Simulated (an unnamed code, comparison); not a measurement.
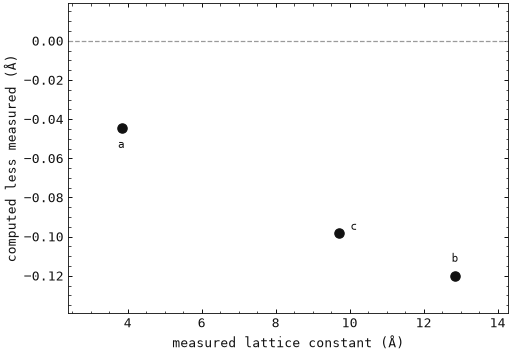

Figure. Comparison of calculated and measured values of the lattice constant for SrScCuS₃ (KZrCuS3 type, orthorhombic), space group Cmcm (No. 63). The deviations are plotted against the measured values.

The measurement: single-crystal XRD; bulk crystal.

The mean deviation, computed less measured, is −0.09 Å and the mean absolute deviation 0.09 Å; every computed value is too low. The largest miss is that of b: 12.73 computed against 12.85 Å measured. The values, computed (measured): a 3.79 (3.83); b 12.73 (12.85); c 9.62 (9.72).

Method: density functional and related methods for the ideal system with static nuclei, beside a published experiment (unnamed code).

```tsv
setting	value
method	PBE+D3(BJ)
wave cutoff	420 eV
k mesh	8x8x4
```

Note: measured value quoted from an earlier experiment.

Time and hardware: 7 of the runs behind this (unnamed code; inputs of 12 atoms) took 15 s to 6.7 min of wall time each (median 4.2 min), on 4 threads of Arm Neoverse N1. The hosts were shared with other jobs. The unnamed code was a development build.
